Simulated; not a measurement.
Geometry relaxation, with input and output: Si (part 2 of 2)

The same run, continued: Si (defect cell, 17 atoms in the cell); DFT PBEsol, scalar-relativistic, plane waves, PAW, no spin polarisation; cutoff 420 eV, 2×2×2 k-mesh, Gaussian smearing of 0.05 eV. It belongs to a series of runs on one base structure; here: end point B relaxed.

Geometry of the input (Å; fractional positions):
```
0.0000  5.4300  5.4300
5.4300  0.0000  5.4300
5.4300  5.4300  0.0000
Si 0.0000  0.0000  0.0000
Si 0.1250  0.1250  0.1250
Si -0.0000  0.0000  0.5000
Si 0.1250  0.1250  0.6250
Si -0.0000  0.5000  0.0000
Si 0.1250  0.6250  0.1250
Si -0.0000  0.5000  0.5000
Si 0.1250  0.6250  0.6250
Si 0.5000  -0.0000  0.0000
Si 0.6250  0.1250  0.1250
Si 0.5000  0.0000  0.5000
Si 0.6250  0.1250  0.6250
Si 0.5000  0.5000  0.0000
Si 0.6250  0.6250  0.1250
Si 0.5000  0.5000  0.5000
Si 0.6250  0.6250  0.6250
Si 0.3861  0.3722  0.3638
```

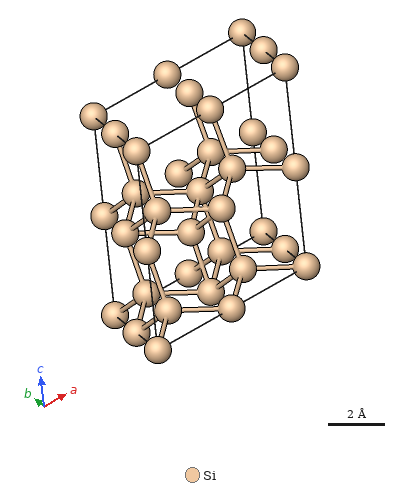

Figure 1. The geometry at step 2 of the log (ball-and-stick view of the cell of the calculation, seen slightly off an axis).

## Output, continued
```
relax step   4: F+E_penalty+E_count = -10561.60677429 eV  Δ(F+E_penalty+E_count) = -3.754e-7 eV  max|allowed force component| = 2.802e-2 eV/Å  Δτ_max = 0.0000 Å  (3 SCF iters, accepted)
NSCF: frozen V_eff on 8 k-points
the band table was solved once a step of the walk had ended and its energy, with any forces and stress, was formed, with the checks that follow a solve (2664 applications of the Hamiltonian). They found nothing against the state; the energy, forces and stress were not computed again (output.eigenvalues in the input reference)
SCF converged after 3 iterations
Free energy (F): -10561.606774 eV
Harris-Foulkes:  -10561.606774 eV  (|F-HF|=4.82e-9)
Internal energy: -10561.595542 eV  (E = F + TS)
E sigma→0 (E₀):  -10561.601158 eV
Entropy (-TS):   -0.011233 eV (-0.661 meV/atom)
Fermi energy:    7.211299 eV
--- Per-component energies (eV) ---
  E_band       = 109.582780
  E_kinetic    = 699.419529
  E_local      = -454.686503  (includes V_loc(G=0)·N_el)
  E_nonlocal   = 443.780919
  E_hartree    = 133.345953
  E_xc         = -935.899615
  E_vxc        = -804.231172  (∫ρ·V_xc dr)
  E_paw        = -8481.492701  (= ΣΔE_a)
  E_vpaw       = -41.391625  (= ΣTr[D̂ρ^β])
  E_aug_tail   = 0.000102  (compensation charges beyond the density's cutoff)
  E_ewald      = -1966.599757
  E_core_change = 0.536531  (= ΣΔE_core)
  E_smearing   = -0.011233  (= −TS)
  E_closure    = -0.000000  (closes the sum)
  Σ components = -10561.606774   (vs F -10561.606774, Δ=0.00e0)
--- Forces (eV/Å), atoms counted from 1 ---
  atom   1  Si     0.02392105     0.02255622     0.01717334
  atom   2  Si    -0.00219993    -0.00046651     0.00120102
  atom   3  Si    -0.01791998    -0.02801956     0.02317003
  atom   4  Si    -0.00240925    -0.00262622     0.01818961
  atom   5  Si    -0.01419584     0.02478814    -0.02660949
  atom   6  Si     0.00105587     0.01315457    -0.00364775
  atom   7  Si     0.01472832    -0.01729084    -0.01495011
  atom   8  Si    -0.02634806    -0.00067877     0.00184284
  atom   9  Si     0.02060253    -0.01847062    -0.02099463
  atom  10  Si     0.01821016     0.00502076    -0.00088021
  atom  11  Si    -0.00963196     0.00187848    -0.00204394
  atom  12  Si    -0.00357771    -0.01066414     0.00536518
  atom  13  Si    -0.00646171    -0.00294334     0.00352227
  atom  14  Si     0.00032800     0.00700246    -0.01269394
  atom  15  Si     0.00574241     0.00626930     0.01063851
  atom  16  Si    -0.00277978    -0.00058552     0.00189935
  atom  17  Si     0.00092020     0.00107484    -0.00117292
  max |Σ_I F_I| component: 1.57e-5 eV/Å
--- Band table (eV; the first three rows and the last of 8) ---
  k-point 0: bands = ["-5.9689", "-3.4090", "-3.2673", "-3.2654", "-3.2647", "-2.4492", "-1.3836", "-1.3832", "-1.3830", "-1.2010", "-1.2010", "-0.8339", "-0.3771", "-0.3767", "-0.3759", "2.9604", "2.9613", "2.9621", "3.8540", "3.8541", "3.8546", "3.9653", "5.1490", "5.1495", "5.2392", "5.2397", "5.2423", "5.5350", "5.5356", "5.5359", "6.4469", "6.4474", "6.4491", "6.9807", "6.9848", "6.9880", "7.2655", "7.2669", "7.6396", "7.6402", "7.6423", "8.0086", "8.4380", "8.4401", "8.4421", "9.3913", "9.3948", "9.3986", "9.7656", "9.7658", "9.8989"]
  k-point 1: bands = ["-5.5672", "-4.6005", "-3.2089", "-3.0691", "-3.0675", "-2.5863", "-2.5418", "-2.5405", "-0.9164", "-0.1579", "0.2024", "0.2049", "0.2726", "0.2752", "1.4204", "2.4353", "2.4355", "2.5018", "2.7029", "3.0337", "3.0346", "3.1582", "3.8595", "3.8612", "4.3810", "4.3817", "4.4970", "4.5199", "5.6621", "5.7009", "5.7041", "5.8560", "5.8576", "6.8808", "7.7372", "7.7465", "8.0901", "8.0909", "8.5083", "8.5679", "9.0079", "9.0100", "9.5535", "10.1473", "10.1478", "10.2593", "10.6116", "10.6125", "11.0251", "11.0286", "11.3606"]
  k-point 2: bands = ["-5.5676", "-4.5995", "-3.2086", "-3.0708", "-3.0674", "-2.5864", "-2.5421", "-2.5398", "-0.9166", "-0.1585", "0.2024", "0.2052", "0.2725", "0.2755", "1.4218", "2.4353", "2.4365", "2.5029", "2.7016", "3.0332", "3.0344", "3.1581", "3.8589", "3.8606", "4.3817", "4.3820", "4.4963", "4.5209", "5.6610", "5.7013", "5.7037", "5.8556", "5.8582", "6.8808", "7.7356", "7.7461", "8.0913", "8.0928", "8.5069", "8.5678", "9.0057", "9.0082", "9.5533", "10.1473", "10.1483", "10.2601", "10.6129", "10.6147", "11.0252", "11.0291", "11.3600"]
  k-point 7: bands = ["-5.5679", "-4.5989", "-3.2082", "-3.0719", "-3.0671", "-2.5865", "-2.5424", "-2.5390", "-0.9172", "-0.1593", "0.2019", "0.2054", "0.2726", "0.2752", "1.4233", "2.4358", "2.4381", "2.5039", "2.7009", "3.0331", "3.0344", "3.1578", "3.8581", "3.8602", "4.3818", "4.3820", "4.4954", "4.5222", "5.6612", "5.7012", "5.7028", "5.8547", "5.8593", "6.8802", "7.7352", "7.7438", "8.0921", "8.0946", "8.5057", "8.5677", "9.0032", "9.0055", "9.5534", "10.1471", "10.1492", "10.2614", "10.6140", "10.6183", "11.0263", "11.0292", "11.3589"]
--- Relaxed structure (4 steps of the walk, 4 accepted, 0 SCFs on fresh bases) ---
  F+E_penalty+E_count = -10561.60677429 eV   max|allowed force component| = 2.802e-2 eV/Å
  atoms:
    - { symbol: Si, position: [0.0009382832696206108, 0.0003020221316098678, -0.00013900021765235498] }
    - { symbol: Si, position: [0.12499812430758032, 0.1250479232184722, 0.1248729500409646] }
    - { symbol: Si, position: [0.0006354105159586977, 0.00023048419767354955, 0.498719873431714] }
    - { symbol: Si, position: [0.1226568802651034, 0.12160006658236804, 0.6276324743388028] }
    - { symbol: Si, position: [0.0007766189447599436, 0.49887793762927923, -0.00013630859341529078] }
    - { symbol: Si, position: [0.12279568242770272, 0.6279844485111925, 0.12108965532477983] }
    - { symbol: Si, position: [-0.004691709457402743, 0.5016449470958256, 0.501226377401791] }
    - { symbol: Si, position: [0.12244196355698561, 0.628024112683925, 0.6276982563604167] }
    - { symbol: Si, position: [0.4987889550578243, 0.0004657174833849753, -6.842014782582062e-5] }
    - { symbol: Si, position: [0.6286148513858406, 0.12174278586407139, 0.12110344027603359] }
    - { symbol: Si, position: [0.502793234406459, -0.0068492496651781365, 0.5015524638530278] }
    - { symbol: Si, position: [0.6282423324075428, 0.12182181927149721, 0.6276642879797887] }
    - { symbol: Si, position: [0.5029611151068359, 0.5020974464402966, -0.00758535611002531] }
    - { symbol: Si, position: [0.6283976900082558, 0.6281699524958978, 0.12117002276438571] }
    - { symbol: Si, position: [0.5025171473378633, 0.5020614877328795, 0.5015283712006294] }
    - { symbol: Si, position: [0.6265758379770078, 0.6244687609296392, 0.6237597622274219] }
    - { symbol: Si, position: [0.3766611024820622, 0.37446288739716616, 0.37366227986916367] }
```

## Trajectory as extended XYZ (Å, eV, eV/Å), 4 frames, from step=1 to step=4
```
17
Lattice="0.0000 5.4300 5.4300 5.4300 0.0000 5.4300 5.4300 5.4300 0.0000" Properties=species:S:1:pos:R:3:forces:R:3 step=1 energy=-10561.45416
Si    0.0000    0.0000    0.0000    0.0385   0.0802   0.1071
Si    1.3575    1.3575    1.3575    0.0038  -0.0006  -0.0022
Si    2.7150    2.7150    0.0000   -0.0716  -0.0306   0.0542
Si    4.0725    4.0725    1.3575    0.0373  -0.0446  -0.4205
Si    2.7150    0.0000    2.7150   -0.1034   0.0589  -0.0351
Si    4.0725    1.3575    4.0725    0.0686  -0.4921  -0.0714
Si    5.4300    2.7150    2.7150    0.2880  -0.2206  -0.2620
Si    6.7875    4.0725    4.0725    0.3767  -0.0252  -0.0210
Si    0.0000    2.7150    2.7150    0.0680  -0.1126  -0.0857
Si    1.3575    4.0725    4.0725   -0.6420   0.0321  -0.0274
Si    2.7150    5.4300    2.7150   -0.4607   0.5572  -0.6056
Si    4.0725    6.7875    4.0725    0.0114   0.4899   0.0246
Si    2.7150    2.7150    5.4300   -0.7352  -0.8435   0.7824
Si    4.0725    4.0725    6.7875    0.0436   0.0514   0.5738
Si    5.4300    5.4300    5.4300    0.4724   0.3990   0.3483
Si    6.7875    6.7875    6.7875   -0.1229   0.0015   0.0716
Si    3.9960    4.0717    4.1173    0.7276   0.0996  -0.4311
17
Lattice="0.0000 5.4300 5.4300 5.4300 0.0000 5.4300 5.4300 5.4300 0.0000" Properties=species:S:1:pos:R:3:forces:R:3 step=2 energy=-10561.58404
Si    0.0057    0.0076    0.0098   -0.0192  -0.0365  -0.0466
Si    1.3612    1.3573    1.3554   -0.0027   0.0001   0.0018
Si    2.7085    2.7121    0.0047    0.0383   0.0212  -0.0315
Si    4.0738    4.0713    1.3353   -0.0005   0.0047  -0.1256
Si    2.7056    0.0055    2.7108    0.0475  -0.0304   0.0200
Si    4.0749    1.3331    4.0702   -0.0024  -0.1455   0.0040
Si    5.4391    2.7090    2.7068    0.0578  -0.0613  -0.0602
Si    6.8075    4.0718    4.0719    0.1155   0.0031   0.0007
Si    0.0086    2.7041    2.7057   -0.0285   0.0451   0.0353
Si    1.3329    4.0735    4.0713   -0.1963  -0.0015  -0.0010
Si    2.7030    5.4478    2.6951   -0.1868   0.1952  -0.1944
Si    4.0732    6.8115    4.0730    0.0029   0.1439  -0.0043
Si    2.6964    2.6907    5.4513   -0.2924  -0.3030   0.2987
Si    4.0744    4.0740    6.8124    0.0011  -0.0031   0.1715
Si    5.4461    5.4431    5.4400    0.1286   0.1322   0.1295
Si    6.7704    6.7879    6.7976    0.0071  -0.0028  -0.0043
Si    4.0147    4.0715    4.1062    0.3302   0.0385  -0.1936
17
Lattice="0.0000 5.4300 5.4300 5.4300 0.0000 5.4300 5.4300 5.4300 0.0000" Properties=species:S:1:pos:R:3:forces:R:3 step=3 energy=-10561.60677
Si    0.0009    0.0043    0.0067    0.0239   0.0226   0.0172
Si    1.3571    1.3568    1.3578   -0.0023  -0.0005   0.0012
Si    2.7093    2.7115    0.0047   -0.0179  -0.0280   0.0232
Si    4.0683    4.0741    1.3263   -0.0024  -0.0026   0.0182
Si    2.7082    0.0035    2.7131   -0.0143   0.0248  -0.0266
Si    4.0675    1.3243    4.0767    0.0010   0.0132  -0.0036
Si    5.4456    2.6962    2.6985    0.0148  -0.0173  -0.0150
Si    6.8186    4.0733    4.0750   -0.0264  -0.0007   0.0019
Si    0.0022    2.7081    2.7110    0.0206  -0.0185  -0.0210
Si    1.3187    4.0710    4.0744    0.0183   0.0050  -0.0009
Si    2.6862    5.4536    2.6930   -0.0095   0.0017  -0.0019
Si    4.0697    6.8196    4.0728   -0.0036  -0.0107   0.0054
Si    2.6852    2.6899    5.4575   -0.0062  -0.0026   0.0032
Si    4.0689    4.0702    6.8232    0.0003   0.0070  -0.0128
Si    5.4495    5.4520    5.4549    0.0057   0.0062   0.0106
Si    6.7779    6.7893    6.7932   -0.0029  -0.0006   0.0020
Si    4.0623    4.0743    4.0786    0.0008   0.0011  -0.0011
17
Lattice="0.0000 5.4300 5.4300 5.4300 0.0000 5.4300 5.4300 5.4300 0.0000" Properties=species:S:1:pos:R:3:forces:R:3 step=4 energy=-10561.60677
Si    0.0009    0.0043    0.0067    0.0239   0.0226   0.0172
Si    1.3571    1.3568    1.3578   -0.0022  -0.0005   0.0012
Si    2.7093    2.7115    0.0047   -0.0179  -0.0280   0.0232
Si    4.0683    4.0741    1.3263   -0.0024  -0.0026   0.0182
Si    2.7082    0.0035    2.7131   -0.0142   0.0248  -0.0266
Si    4.0675    1.3243    4.0767    0.0011   0.0132  -0.0036
Si    5.4456    2.6962    2.6985    0.0147  -0.0173  -0.0149
Si    6.8186    4.0733    4.0750   -0.0263  -0.0007   0.0018
Si    0.0022    2.7081    2.7110    0.0206  -0.0185  -0.0210
Si    1.3187    4.0710    4.0744    0.0182   0.0050  -0.0009
Si    2.6862    5.4536    2.6930   -0.0096   0.0019  -0.0020
Si    4.0697    6.8196    4.0728   -0.0036  -0.0107   0.0054
Si    2.6852    2.6899    5.4575   -0.0065  -0.0029   0.0035
Si    4.0689    4.0702    6.8232    0.0003   0.0070  -0.0127
Si    5.4495    5.4520    5.4549    0.0057   0.0063   0.0106
Si    6.7779    6.7893    6.7932   -0.0028  -0.0006   0.0019
Si    4.0623    4.0743    4.0786    0.0009   0.0011  -0.0012
```

## Results in brief

| quantity | value |
| --- | --- |
| outcome | converged |
| electrons treated | 68 |
| free energy | −10561.6068 eV |
| Fermi energy | 7.211 eV |
| final volume | 320.21 Å³ |
| largest force (length of the vector) at the end | 0.041 eV/Å |
| hardware | 1 thread of AMD EPYC (Zen 5), 64 GiB of memory available, shared host |
| wall time | 10 s |
| peak memory | 0.58 GiB |

The k-point mesh may be coarse for a cell of this size, so the results may not be converged.
